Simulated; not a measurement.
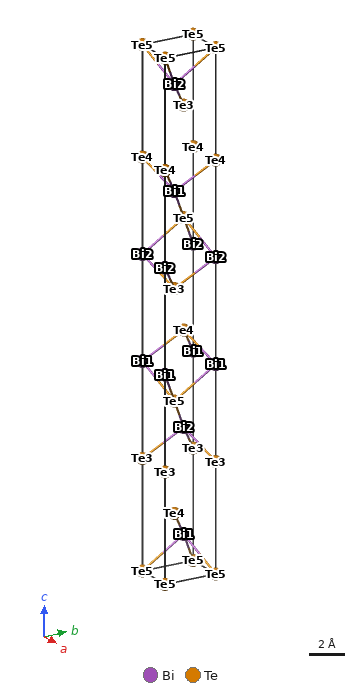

Reference structure: crystalline Bi2Te3 (built on the tetradymite type). The picture is a ball-and-stick view of the conventional cell (3 times the calculation's cell), seen slightly off an axis. Lengths and directions refer to the drawn axes.

The calculation used DFT, HSE06, plane waves, PAW. Set-up: plane-wave cutoff 420 eV; k-point mesh 4 × 4 × 4; occupations fixed; no spin polarisation.

Now this is done to it. The cell is strained by −2.8 % along c and +2.5 % across it (volume +2.1 %) and atoms are displaced by 0.01 Å relative to the cell: Bi1 0.01 Å along +c, Te3 0.01 Å along −c. No relaxation follows.

Input file:
```yaml
crystal:
  lattice:
    - [2.2506187317, 1.2993953306, 10.1557529589]
    - [-2.2506187317, 1.2993953306, 10.1557529589]
    - [0.0, -2.5987906612, 10.1557529589]
  atoms:
    - { symbol: Bi, position: [0.3987586621, 0.3987586621, 0.3987586621] }
    - { symbol: Bi, position: [0.6012413379, 0.6012413379, 0.6012413379] }
    - { symbol: Te, position: [0.2132719452, 0.2132719452, 0.2132719452] }
    - { symbol: Te, position: [0.7867280548, 0.7867280548, 0.7867280548] }
    - { symbol: Te, position: [0.0, 0.0, 0.0] }
kpoints:
  mp_grid: { grid: [4, 4, 4] }
  band_path:
    path:
      - [0.0, 0.0, 0.0]
      - [0.5, 0.5, 0.5]
      - [0.8235290355, 0.1764709645, 0.5]
      - [0.5, -0.1764709645, 0.1764709645]
      - [0.5, 0.0, 0.0]
      - [0.3382354822, -0.3382354822, 0.0]
      - [0.6617645178, 0.0, 0.3382354822]
      - [0.5, 0.0, 0.5]
    npoints: 1
hamiltonian:
  xc: hse06
scf:
  occupations: { method: fixed }
  n_extra_bands: 5
output:
  forces: true
  stress: true
  eigenvalues: true
```

Run as
```bash
dft run input.yaml --threads 4 --pin off --max-ram 4608MiB --backend cpu --events-out ev --progress --plain --runs-dir out
```

What does the calculation give for the changed structure?

Answer. Energy change: +8.8 meV per atom. Pressure: 0.0 GPa before, −1.1 GPa after. The principal stresses (compression positive) are 0.0 GPa along c and −1.6 GPa across it. The largest forces, 0.14 eV/Å, act on Te3 and Te4; on Te3 it points along +c. Among the bonded contacts that change: Bi–Te 3.061 → 3.086 Å, Bi–Te 3.254 → 3.275 Å. The space group stays R-3m (No. 166).

The changed structure in the same view:

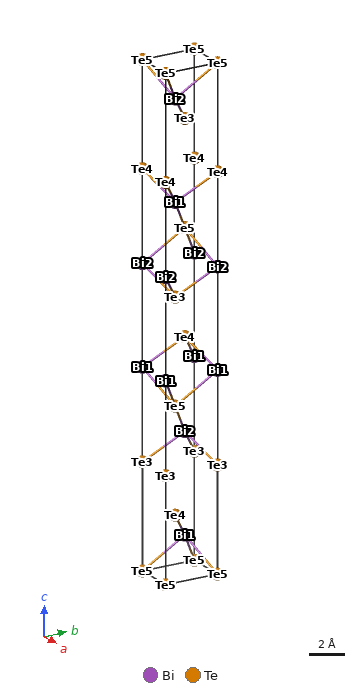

Limits of the set-up: without a dispersion correction the spacing of layers or molecules that only dispersion holds together is unreliable.

Timing: of two timed runs behind this (HSE06 single point; inputs of 5 atoms), the shorter took 2.6 min of wall time and the longer 2.7 min, on 4 threads of Arm Neoverse V2. The hosts were shared with other jobs. The program was a development build.
